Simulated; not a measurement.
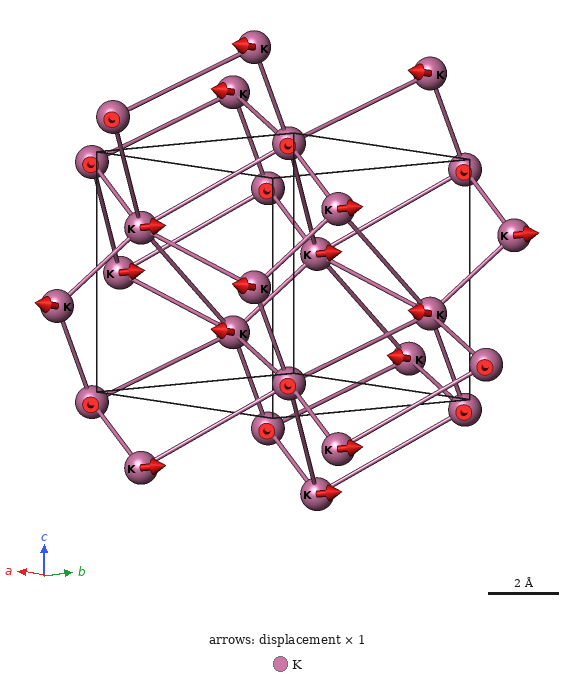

This is a relaxation of crystalline K (built on the trigonal selenium_152 type) (coarse preliminary run). The starting structure is drawn; red arrows show the displacements (the part carried along by the change of the cell is left out), at their true length.

A ball-and-stick model of the cell of the calculation, seen from a free direction.

Case: trigonal selenium type (P3_121, No. 152).

Level of theory: DFT PBEsol, scalar-relativistic, plane waves, PAW. Settings: plane-wave cutoff 420 eV; k-point mesh 3 × 3 × 4; occupations gaussian; smearing width 0.1 eV; no spin polarisation; cell and atoms relaxed; force threshold 0.04 eV/Å; at most 70 steps.

Describe the change and its energy.

The energy falls by 0.984 eV per cell of the calculation in 9 accepted moves (10 points after the start). Largest force component: 0.72 eV/Å at the start, 0.0012 eV/Å at the end. The pressure goes from 0.38 to 0.17 GPa. The SCF was repeated once at an unchanged geometry on a basis and grid sized afresh for the cell, which shifted the energy by 12.1 meV per cell of the calculation at most. The largest moves relative to the cell, 0.80 Å, are those of K atoms. The volume changes by −12.7 %, with a = b 6.200 → 7.364 Å (+18.8 %), c 7.034 → 4.356 Å (−38.1 %). Among the contacts that change: K–K 7.034 → 4.356 Å, K–K 3.370 → 4.495 Å, K–K 4.879 → 4.491 Å. Bond angles that change, for instance: K–K–K 103.1° → 69.9°, K–K–K 78.9° → 110.1°, K–K–K 99.0° → 69.9°. The space group (tolerance 0.01 Å) goes from P3_121 (No. 152) to R-3m (No. 166). The run took about 50 core-seconds on a shared host.
